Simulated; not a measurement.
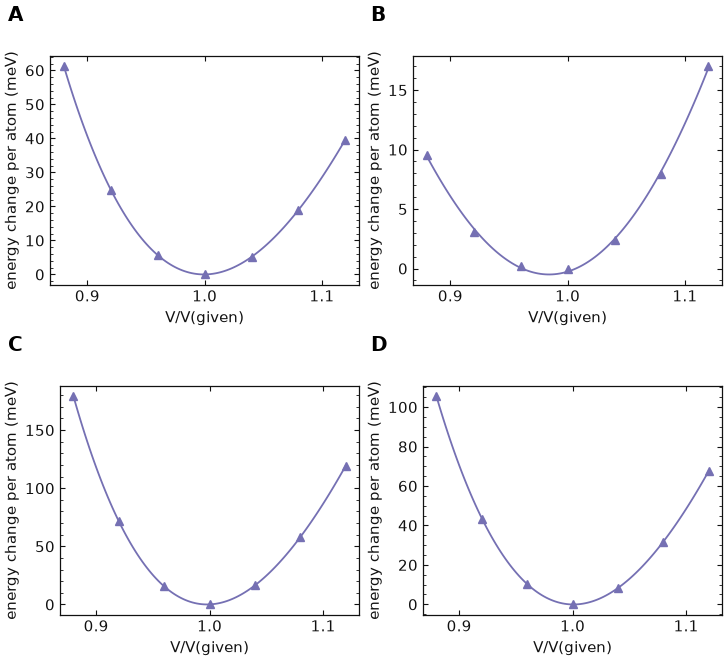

Each panel shows the energy change per atom against V/V(given) for one of these solids: Bi, Im-3m (No. 229), 29.4 Å³/atom; Cl, Cmce (No. 64), 22.4 Å³/atom; Lu, Fd-3m (No. 227), 41.0 Å³/atom; Rh, Fd-3m (No. 227), 19.6 Å³/atom.

How it was computed, with an electronic-structure code: plane-wave DFT, scalar-relativistic PAW made under PBE with cores redone for the functional, no dispersion; the given relaxed cell is scaled uniformly, energy at zero smearing counts from the unscaled cell, pressure at the given Fermi-Dirac smearing is positive in compression. Level: LDA, no spin polarisation.

**Match the panels to the solids.**

A is Cl (energy change per atom from 0.00 meV to 61.15 meV, V0 22.39 Å³/atom, B0 48.3 GPa); B is Lu (energy change per atom from 0.00 meV to 16.99 meV, V0 40.31 Å³/atom, B0 7.36 GPa); C is Rh (energy change per atom from 0 meV to 179 meV, V0 19.55 Å³/atom, B0 164 GPa); D is Bi (energy change per atom from 0 meV to 105 meV, V0 29.42 Å³/atom, B0 63.2 GPa).

For Cl, limits of the calculation: bonds stretch with the cell, so the curve is stiffer than the relaxed crystal.

Time and hardware: 28 timed runs behind this took 0.91 to 5.1 s of wall time each (median 1.9 s), on 2 threads (processor not recorded). The program was a development build.
